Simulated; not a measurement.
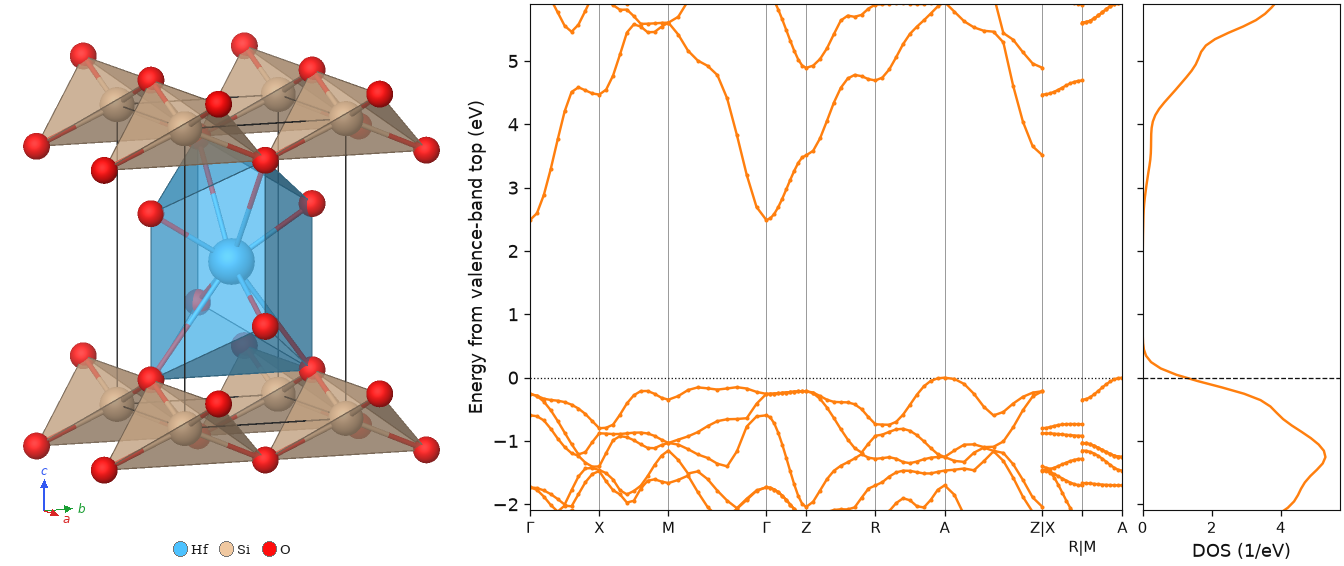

Band structure and density of states, beside the structure. Energies are counted from the top of the valence band. The DOS curve is built from the levels of the k mesh with Gaussians 0.55 eV wide, which also blur the band edges; ripples of that width can come from the mesh.

The material is HfSiO$_{4}$, space group P-4m2 (No. 115), 6 atoms in the cell, relaxed with r2SCAN; a = 3.286 Å, c = 5.700 Å (tetragonal axes).

Method: PBE, built-in PAW set, no spin polarisation, no spin-orbit coupling, 8×8×4 k mesh, 420 eV cutoff, Fermi-Dirac smearing of 0.02 eV.

Metal, semiconductor or insulator, and what is the gap?

Answer. The material is gapped. The gap along this path is 2.49 eV and indirect, from the valence-band top at A to the conduction-band bottom at Γ; the smallest direct gap is 2.75 eV, at Γ.

How many bands meet at the valence-band top?

Answer. The top valence level at A is a single band, not degenerate (spin aside).

Where is the tallest peak of the filled states in the window?

Answer. Within the window shown, the tallest peak of the filled states lies 1.3 eV under the valence-band top, at about 5.3 states per eV and cell.

What are the direct gaps at X, Z and R?

Answer. The direct gaps are 5.27 eV at X, 3.73 eV at Z and 5.43 eV at R.

Spin-orbit coupling is left out, which matters for Hf. LDA, GGA and most meta-GGA functionals understate gaps. The cell is at 7 GPa in this functional. The cell was built by a generator and needn't be a form met in nature.

Timing: the PBE band structure behind this (6 atoms in its input) took 4.9 s on 4 threads of Arm Neoverse V1. The command was `dft run input.yaml --threads 4 --pin off --max-ram 6451MiB --backend cpu --events-out ev --progress --plain --runs-dir out`. The host was shared, so the time is rough. The program was a development build.
